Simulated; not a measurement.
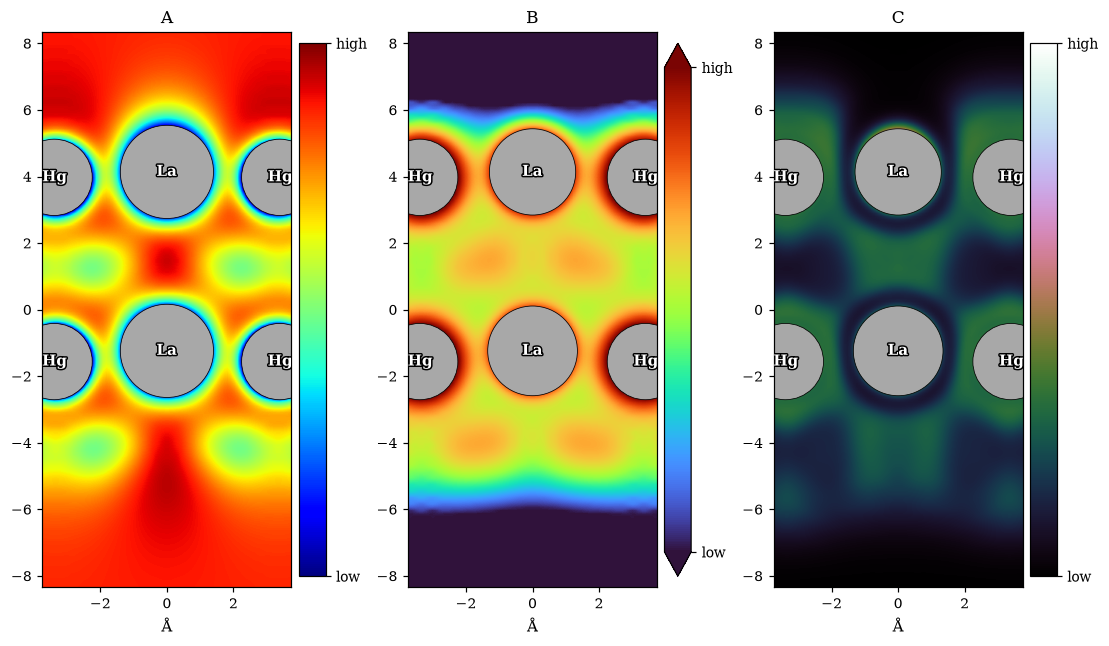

LaHg (slab): 3 fields on the (110) plane of the calculation cell, a cut from vacuum to vacuum, with unlabelled colour scales. Grey discs cover the atomic cores.

Built by placing these elements on a known structure type.

The calculation used an electronic-structure code, DFT PBE, scalar-relativistic, plane waves, PAW.

```yaml
crystal:
  lattice:
    - [3.91479, 0.00000, 0.00000]
    - [0.00000, 5.53635, 0.00000]
    - [0.00000, 0.00000, 23.30453]
  atoms:
    - { symbol: La, position: [0.00000, 0.50000, 0.32232] }
    - { symbol: Hg, position: [0.50000, 0.00000, 0.32931] }
    - { symbol: La, position: [0.00000, 0.00000, 0.44694] }
    - { symbol: Hg, position: [0.50000, 0.50000, 0.43312] }
    - { symbol: La, position: [0.00000, 0.50000, 0.55306] }
    - { symbol: Hg, position: [0.50000, 0.00000, 0.56688] }
    - { symbol: La, position: [0.00000, 0.00000, 0.67768] }
    - { symbol: Hg, position: [0.50000, 0.50000, 0.67069] }
```

Q: Match the panels to the quantities (electron localisation function, electrostatic potential energy of an electron and valence pseudo-density).

A: Panel A: electrostatic potential energy of an electron (low next to the atoms, rising into the space between them). Panel B: valence pseudo-density. Panel C: electron localisation function. From the grid: La–Hg (3.39 Å): ρ at the midpoint is about 0.14 e/Å³; the ELF is about 0.15 at the midpoint (no shared electron pair shows on this line). La–Hg (3.41 Å): ρ at the midpoint is about 0.13 e/Å³; the ELF is about 0.15 at the midpoint: no shared electron pair shows on this line.

Time and hardware: the PBE single point behind this (8 atoms in its input) took 3 min of wall time on 2 threads of Intel Xeon Platinum 8375C (Ice Lake), with a peak memory of 2.1 GiB. Launch command: `dft run input.yaml --threads 2 --pin off --max-ram 4096MiB --backend cpu --events-out ev --progress --plain --runs-dir out`. The host was shared, and the program was a development build.
